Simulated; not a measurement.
Run report: CdSe₂, single-point calculation

- system: CdSe₂ (P4₂/mnm, 6 atoms in the cell)
- method: DFT, r2SCAN+rVV10, plane waves, PAW, no spin polarisation

The structure was built on a prototype by a generator. The geometry comes from this level: r2scan-rvv10.

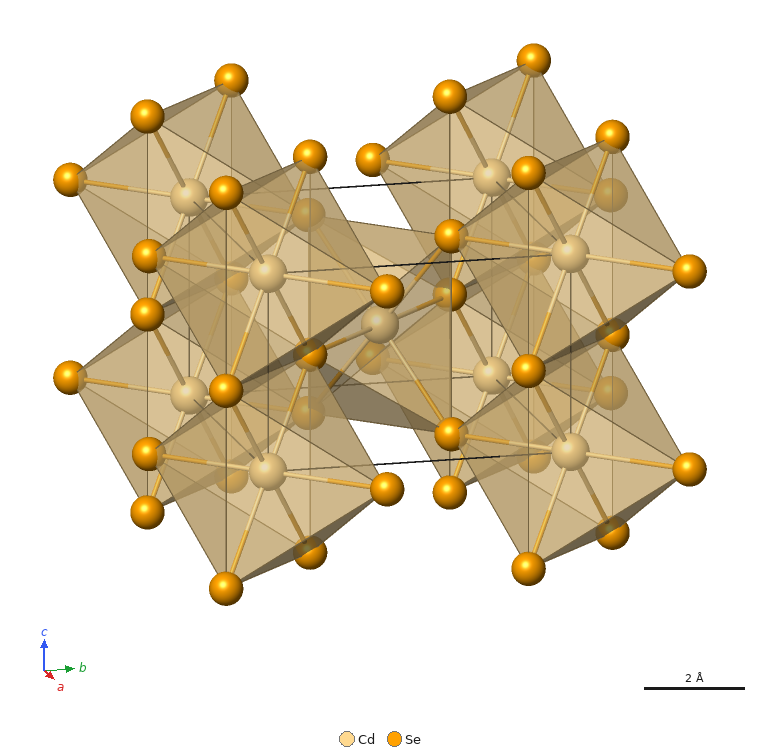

**Figure 1.** The structure (polyhedral view of the cell of the calculation, seen slightly off an axis; polyhedra are completed across the faces of the cell).

## Input
```yaml
crystal:
  lattice:
    - [6.2596717872, 0.0, 0.0]
    - [0.0, 6.2596717872, 0.0]
    - [0.0, 0.0, 4.0966731024]
  atoms:
    - { symbol: Cd, position: [0.5, 0.5, 0.5] }
    - { symbol: Cd, position: [0.0, 0.0, 0.0] }
    - { symbol: Se, position: [0.6876939594, 0.6876939594, 0.0] }
    - { symbol: Se, position: [0.8123060406, 0.1876939594, 0.5] }
    - { symbol: Se, position: [0.3123060406, 0.3123060406, 0.0] }
    - { symbol: Se, position: [0.1876939594, 0.8123060406, 0.5] }
kpoints:
  mp_grid: { grid: [6, 6, 8] }
  band_path:
    path:
      - [0.0, 0.0, 0.0]
      - [0.0, 0.5, 0.0]
      - [0.5, 0.5, 0.0]
      - [0.0, 0.0, 0.5]
      - [0.0, 0.5, 0.5]
      - [0.5, 0.5, 0.5]
    npoints: 1
hamiltonian:
  xc: r2scan
  dispersion: rvv10
scf:
  occupations: { method: fermi_dirac, width: 0.03 }
  n_extra_bands: 5
output:
  forces: true
  stress: true
  eigenvalues: true
  write_density: true
  write_potential: true
  elf: true
  volumetric_format: npy
```

Hardware: 2 threads of Intel Xeon (Granite Rapids), 32 GiB of memory available, shared host.

Command:
```bash
dft run input.yaml --threads 2 --pin off --max-ram 2211MiB --backend cpu --events-out ev --progress --plain --runs-dir out
```

## The program's output
```
scf.n_extra_bands = 5 over 52 filled bands (N_el = 104.0): the run solves 57 bands
Engine: dft, x86_64-unknown-linux-gnu
Pseudopotentials: kind: paw
Pseudopotential: Cd, paw, valence charge 20, recommended cutoff 500 eV (meta_gga), Cd.paw
Pseudopotential: Se, paw, valence charge 16, recommended cutoff 500 eV (meta_gga), Se.paw
Functional definition: r2SCAN+rVV10
  parameter k0 = 0.174
  parameter k1 = 0.065
  parameter a1 = 4.9479
  exchange = r2scan_x(k0 = k0, k1 = k1, a1 = a1)
  correlation = r2scan_c + rvv10(11.95, 0.0093)
Crystal: 6 atoms, lattice volume = 160.522 Å³
Basis set: ecut = 500 eV, 4075 PW (Γ), exchange–correlation on 216×216×144 points (64 copies of the dense FFT grid, shifted against one another)
Bands: 57, of which v1, the nominal top of the filled ones, is band 52 counted from 1 (51 counted from 0)
Symmetry: 16 space group operations
Space group: P42/mnm (ITA 136), of the structure as read, at distance tolerance 5.4e-5 Å
k-points: 50 of 288
Non-local potential: Cd, projectors of the file, l = 0: 3, l = 1: 2, l = 2: 2, l = 3: 1
Non-local potential: Se, projectors of the file, l = 0: 2, l = 1: 2, l = 2: 3, l = 3: 1
PAW form: soft (Blöchl's): semilocal exchange-correlation on the pseudo side does not see the compensation charge
rVV10 density: all electrons in the spheres
PAW frozen core: Cd, regenerated for the run's functional (the file was generated under x = pbe(κ = 0.804, μ = 0.2195149727645171), c = pbe(β = 0.06672455060314922))
PAW frozen core: Se, regenerated for the run's functional (the file was generated under x = pbe(κ = 0.804, μ = 0.2195149727645171), c = pbe(β = 0.06672455060314922))
PAW one-centre angular grid: Cd, 590 points (default); XC on 160 Gauss nodes
PAW one-centre angular grid: Se, 590 points (default); XC on 160 Gauss nodes
Initial density: superposition of atomic densities (neutral atoms: chi_scale 0, normalization atom), corrected by the library's trained network
Initial wavefunctions: pseudopotential atomic-orbital guess
Functional: x = r2scan, c = r2scan + rvv10(b = 11.95, C = 0.0093); τ floored in thin density (d = 2e-4 eV/Å³)
SCF iter   1: F=—  HF=-38439.202309 eV  |F-HF|=—  |Δ(HF+E_count)|=         —  Δρ=5.05e-3  dr2=3.40e-2  dr2_τ=2.82e-2  ethr=1.77e-3  ⟨swp⟩=5.9  Hψ=10169  notcnv=0
preconditioner: auto → LDOS  [metal: Δε(μ)=0.047 eV  Ē_g=9.709 eV  σ=0.030 eV  W_gap=0.33  n_scr=46 (ndim 8)  ℏωp=20.3 eV  f_vac=0.125  D(μ)=4.40/eV (n_scr^D=30)  β→1.0]
SCF iter   2: F=—  HF=-38439.225638 eV  |F-HF|=—  |Δ(HF+E_count)|=   2.33e-2  Δρ=2.11e-3  dr2=5.62e-3  dr2_τ=1.99e-4  ethr=3.27e-5  ⟨swp⟩=2.0  Hψ=5952  notcnv=0
SCF iter   3: F=—  HF=-38439.223386 eV  |F-HF|=—  |Δ(HF+E_count)|=   2.25e-3  Δρ=4.71e-4  dr2=4.78e-4  dr2_τ=1.16e-5  ethr=5.41e-6  ⟨swp⟩=2.0  Hψ=5300  notcnv=0
SCF iter   4: F=—  HF=-38439.223283 eV  |F-HF|=—  |Δ(HF+E_count)|=   1.03e-4  Δρ=1.45e-4  dr2=3.57e-5  dr2_τ=1.79e-6  ethr=4.60e-7  ⟨swp⟩=2.0  Hψ=5059  notcnv=0
SCF iter   5: F=—  HF=-38439.223302 eV  |F-HF|=—  |Δ(HF+E_count)|=   1.86e-5  Δρ=3.55e-5  dr2=2.09e-6  dr2_τ=7.34e-8  ethr=3.43e-8  ⟨swp⟩=2.0  Hψ=4051  notcnv=0
SCF iter   6: F=—  HF=-38439.223303 eV  |F-HF|=—  |Δ(HF+E_count)|=   1.30e-6  Δρ=1.01e-5  dr2=1.30e-7  dr2_τ=8.82e-9  ethr=2.01e-9  ⟨swp⟩=2.5  Hψ=5548  notcnv=0
SCF iter   7: F=-38439.223303 eV  HF=-38439.223303 eV  |F-HF|=6.88e-9  |Δ(HF+E_count)|=   3.41e-9  Δρ=2.35e-6  dr2=8.02e-9  dr2_τ=3.98e-10  ethr=9.62e-11  ⟨swp⟩=8.1  Hψ=18012  notcnv=0
SCF 1 converged in 7 iterations: F = -38439.223303 eV  dr2 = 8.02e-9
  greatest PAW one-centre occupation: 1.001 electrons in one spin orbital (limit 2), on the Cd atom at site 0 (counted from 0), in its partial waves of l = 1
```

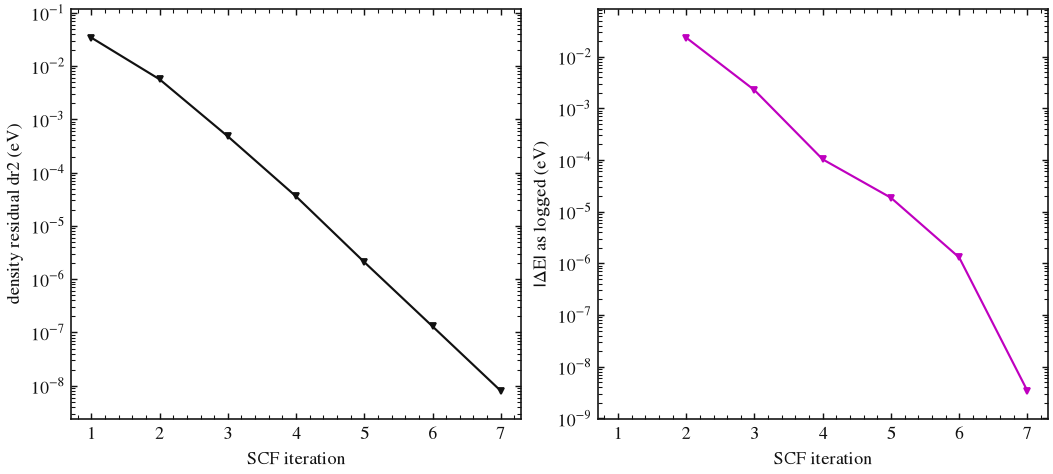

**Figure 2.** Convergence of the self-consistent field: density residual dr2 and size of the energy change against the SCF iteration. The residual falls at every step.

```
NSCF: frozen V_eff on 6 k-points
SCF converged after 7 iterations
Free energy (F): -38439.223303 eV
Harris-Foulkes:  -38439.223303 eV  (|F-HF|=6.88e-9)
Internal energy: -38439.207796 eV  (E = F + TS)
E sigma→0 (E₀):  -38439.215550 eV
Entropy (-TS):   -0.015507 eV (-2.585 meV/atom)
Fermi energy:    7.182510 eV
--- Per-component energies (eV) ---
  E_band       = -2687.713417
  E_kinetic    = 1479.505714
  E_local      = -17873.547617  (includes V_loc(G=0)·N_el)
  E_nonlocal   = -2311.288085
  E_hartree    = 8581.828327
  E_xc         = -717.505056
  E_vxc        = -907.610245  (∫ρ·V_xc dr)
  E_paw        = -15911.346623  (= ΣΔE_a)
  E_vpaw       = -293.914224  (= ΣTr[D̂ρ^β])
  E_aug_tail   = -0.000831  (compensation charges beyond the density's cutoff)
  E_vtau       = 55.488368  (kinetic-family band-sum trace: ∫τ·v_τ [+ j·A + Jᵃ·Aᵃ] dr)
  E_ewald      = -11678.665003
  E_core_change = -8.188622  (= ΣΔE_core)
  E_smearing   = -0.015507  (= −TS)
  E_closure    = 0.000000  (closes the sum)
  Σ components = -38439.223303   (vs F -38439.223303, Δ=0.00e0)
--- Forces (eV/Å), atoms counted from 1 ---
  atom   1  Cd     0.00000000     0.00000000     0.00000000
  atom   2  Cd     0.00000000    -0.00000000     0.00000000
  atom   3  Se    -0.00993742    -0.00993742     0.00000000
  atom   4  Se     0.00993742    -0.00993742     0.00000000
  atom   5  Se     0.00993742     0.00993742     0.00000000
  atom   6  Se    -0.00993742     0.00993742     0.00000000
  max |Σ_I F_I| component: 1.73e-18 eV/Å
--- Stress (GPa, compression-positive) ---
        0.011591       0.000000       0.000000
        0.000000       0.011591       0.000000
        0.000000       0.000000       0.136364
  P = ⅓ Tr σ = 0.0532 GPa (0.532 kbar)
--- Band table (eV; the first three rows and the last of 50) ---
  k-point 0: bands = ["-97.8376", "-97.8376", "-57.9989", "-57.9989", "-57.9760", "-57.9760", "-57.9720", "-57.9720", "-40.8852", "-40.8850", "-40.8831", "-40.8831", "-40.8819", "-40.8814", "-40.8814", "-40.8813", "-40.7991", "-40.7991", "-40.7990", "-40.7984", "-40.7521", "-40.7518", "-40.7518", "-40.7514", "-40.7391", "-40.7390", "-40.7386", "-40.7386", "-6.5568", "-5.6072", "-5.1585", "-5.1585", "-1.7409", "-1.6533", "-1.6533", "-1.4497", "-1.2497", "-1.2026", "-1.1739", "-1.1739", "-1.1377", "-0.6399", "1.9576", "4.5391", "4.5391", "4.6891", "4.8248", "6.2699", "6.3342", "7.3102", "7.3102", "7.4487", "7.4487", "7.8018", "9.7044", "11.3938", "12.4695"]
  k-point 1: bands = ["-97.8376", "-97.8376", "-57.9989", "-57.9989", "-57.9759", "-57.9759", "-57.9720", "-57.9720", "-40.8851", "-40.8850", "-40.8831", "-40.8831", "-40.8819", "-40.8813", "-40.8813", "-40.8813", "-40.7991", "-40.7991", "-40.7989", "-40.7984", "-40.7520", "-40.7518", "-40.7518", "-40.7515", "-40.7390", "-40.7390", "-40.7386", "-40.7386", "-6.4735", "-5.5746", "-5.1886", "-5.1886", "-1.7169", "-1.5543", "-1.5543", "-1.4154", "-1.2398", "-1.2007", "-1.1870", "-1.1870", "-1.1368", "-0.7074", "1.8890", "4.5903", "4.6745", "4.6745", "4.9063", "5.5209", "6.2142", "6.6431", "6.6431", "7.5492", "7.5492", "7.6486", "10.3914", "11.9271", "13.0762"]
  k-point 2: bands = ["-97.8376", "-97.8376", "-57.9991", "-57.9991", "-57.9759", "-57.9759", "-57.9720", "-57.9720", "-40.8851", "-40.8850", "-40.8830", "-40.8830", "-40.8820", "-40.8815", "-40.8813", "-40.8813", "-40.7992", "-40.7992", "-40.7989", "-40.7985", "-40.7520", "-40.7518", "-40.7518", "-40.7515", "-40.7389", "-40.7389", "-40.7386", "-40.7386", "-6.2441", "-5.5113", "-5.2577", "-5.2577", "-1.6569", "-1.3336", "-1.3231", "-1.3231", "-1.2142", "-1.1949", "-1.1949", "-1.1908", "-1.1364", "-0.9038", "1.7737", "4.2165", "4.4981", "5.0264", "5.0264", "5.1493", "5.6580", "5.6580", "5.8994", "7.2324", "7.3710", "7.3710", "11.0060", "12.8314", "13.5829"]
  k-point 49: bands = ["-97.8376", "-97.8376", "-57.9993", "-57.9993", "-57.9759", "-57.9759", "-57.9720", "-57.9720", "-40.8850", "-40.8850", "-40.8830", "-40.8830", "-40.8819", "-40.8819", "-40.8812", "-40.8812", "-40.7992", "-40.7992", "-40.7987", "-40.7987", "-40.7518", "-40.7518", "-40.7518", "-40.7518", "-40.7388", "-40.7388", "-40.7387", "-40.7387", "-5.5889", "-5.5889", "-5.3969", "-5.3969", "-1.4042", "-1.4042", "-1.2985", "-1.2985", "-1.1549", "-1.1549", "-1.1493", "-1.1493", "-0.8701", "-0.8701", "1.7669", "1.7669", "3.7793", "3.7793", "5.8410", "5.8410", "6.3765", "6.3765", "6.8418", "6.8418", "6.8672", "6.8672", "11.0946", "11.0946", "13.7441"]
```

## File v_z.tsv
```
# z_ang	v_es[eV]	v_tot[eV]
# format = dft-planar-average/11
# xc	r2scan
# density_cutoff_ev	2500
# datasets	Cd=:simpson_from_first_knot:soft:shift=0	Se=:simpson_from_first_knot:soft:shift=0
# lattice	6.259671787	0.000000000	0.000000000
# lattice	0.000000000	6.259671787	0.000000000
# lattice	0.000000000	0.000000000	4.096673102
# sites	6
# site	48	3.129835894	3.129835894	2.048336551
# site	48	0.000000000	0.000000000	0.000000000
# site	34	4.304738476	4.304738476	0.000000000
# site	34	5.084769205	1.174902582	2.048336551
# site	34	1.954933311	1.954933311	0.000000000
# site	34	1.174902582	5.084769205	2.048336551
0.000000	5.273824e0	-5.502611e0
0.113796	5.329862e0	-5.394557e0
0.227593	5.494980e0	-5.074648e0
0.341389	5.762536e0	-4.490590e0
0.455186	6.137850e0	-3.756566e0
0.568982	6.651542e0	-2.907570e0
0.682779	7.334797e0	-1.915753e0
0.796575	8.129417e0	-8.813279e-1
0.910372	8.823338e0	-1.167087e-2
1.024168	9.110495e0	3.296603e-1
1.137965	8.823338e0	-1.167087e-2
1.251761	8.129417e0	-8.813279e-1
1.365558	7.334797e0	-1.915753e0
1.479354	6.651542e0	-2.907570e0
1.593151	6.137850e0	-3.756566e0
1.706947	5.762536e0	-4.490590e0
1.820744	5.494980e0	-5.074648e0
1.934540	5.329862e0	-5.394557e0
2.048337	5.273824e0	-5.502611e0
2.162133	5.329862e0	-5.394557e0
2.275930	5.494980e0	-5.074648e0
2.389726	5.762536e0	-4.490590e0
2.503522	6.137850e0	-3.756566e0
2.617319	6.651542e0	-2.907570e0
2.731115	7.334797e0	-1.915753e0
2.844912	8.129417e0	-8.813279e-1
2.958708	8.823338e0	-1.167087e-2
3.072505	9.110495e0	3.296603e-1
3.186301	8.823338e0	-1.167087e-2
3.300098	8.129417e0	-8.813279e-1
3.413894	7.334797e0	-1.915753e0
3.527691	6.651542e0	-2.907570e0
3.641487	6.137850e0	-3.756566e0
3.755284	5.762536e0	-4.490590e0
3.869080	5.494980e0	-5.074648e0
3.982877	5.329862e0	-5.394557e0
```

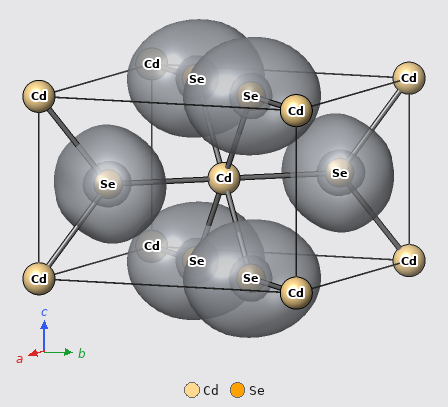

**Figure 3.** Isosurface of the electron localisation function at 0.6 (grey), seen slightly off an axis. Only the valence region is drawn (cores and ρ < 0.01 e/Å³ removed). Sticks mark near contacts. The outline is the cell set on symmetry axes. Values along some short contacts: Cd–Se (2.64 Å): the ELF is about 0.40 at the midpoint. Cd–Se (2.76 Å): the ELF peaks at about 0.80 in the valence shell of Se, 0.8 Å from its nucleus, and drops to about 0.15 between the two atoms. In a PAW calculation such maps are meaningful between the atoms, not at the nuclei.

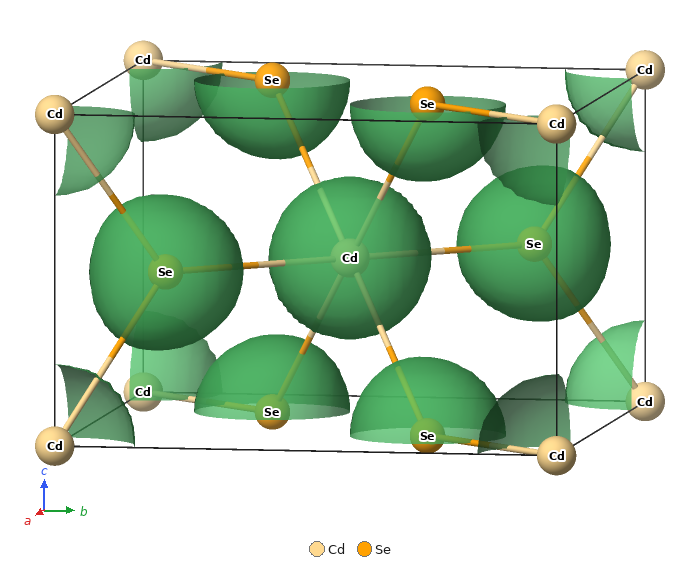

**Figure 4.** Isosurface of the valence electron density at 0.6 e/Å³ (green), seen slightly off an axis. Sticks mark near contacts. The outline is the cell set on symmetry axes. At this value the density breaks into separate islands; it holds about 80 % of the electrons treated as valence (semicore included). It is pinched off along the Cd–Se (2.64 Å) and Cd–Se (2.76 Å) contacts. On the grid the lowest density along these lines, outside the cores, is 0.37 e/Å³ (Cd–Se, 2.64 Å) and 0.28 e/Å³ (Cd–Se, 2.76 Å).

## Summary

```csv
quantity,value
outcome,converged
space group (tolerance 0.01 Å),P4₂/mnm (136)
electrons treated,104
free energy,−38439.2233 eV
Fermi energy,7.183 eV
band gap,none (metallic)
pressure,0.05 GPa
largest force (length of the vector),0.014 eV/Å
wall time,20 s (CPU time 40 s)
peak memory,1.2 GiB
```
